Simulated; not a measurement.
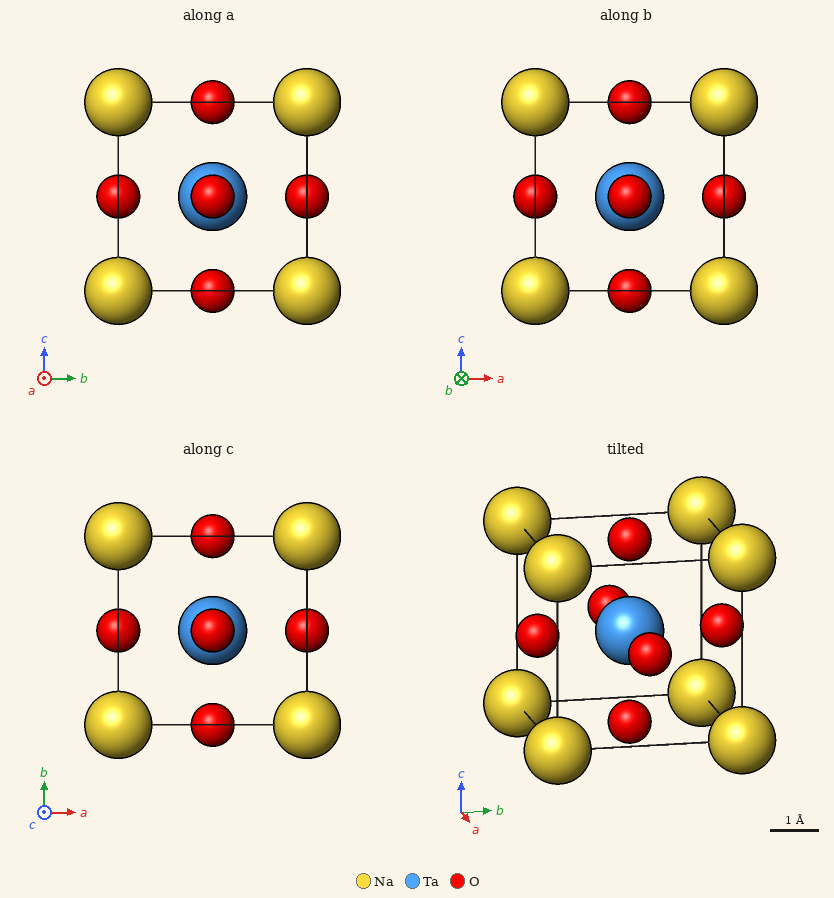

Drawn in the spheres-only manner and seen along the a axis, along the b axis, along the c axis and slightly off an axis. Atoms at the boundary of the conventional unit cell (the box) are drawn once for each face, edge or corner they touch.

Lattice parameters: a = 3.977 Å, b = 3.977 Å, c = 3.977 Å, α = 90.00°, β = 90.00°, γ = 90.00°. Put a along x and b in the xy plane.

### Transcribe the picture into a POSCAR file.

```
Na Ta O
1.0
     3.977    0.000    0.000
     0.000    3.977    0.000
     0.000    0.000    3.977
Na Ta O
1 1 3
Direct
  0.0000 0.0000 0.0000
  0.5000 0.5000 0.5000
  0.5000 0.5000 0.0000
  0.0000 0.5000 0.5000
  0.5000 0.0000 0.5000
```

Its origin is a structure based on an entry of the Crystallography Open Database. Earlier steps of the study, as a rule a relaxation of our own, may have changed the cell and positions, so they can lie some per cent off the listed ones. It was run through an electronic-structure code as a DFT input.

At this level of theory the run's own cell isn't at rest (stretched, at -6 GPa), so its distances can differ from those at equilibrium, the more so the softer the solid.

Time and hardware: the HSE06 single point behind this (5 atoms in its input) needed 7.4 min on one thread of Arm Neoverse N1, with a peak memory of 1 GiB. Launch command: `dft run input.yaml --threads 1 --pin off --max-ram 2560MiB --backend cpu --events-out ev --progress --plain --runs-dir out`. The host was shared with other jobs. The program was a development build.
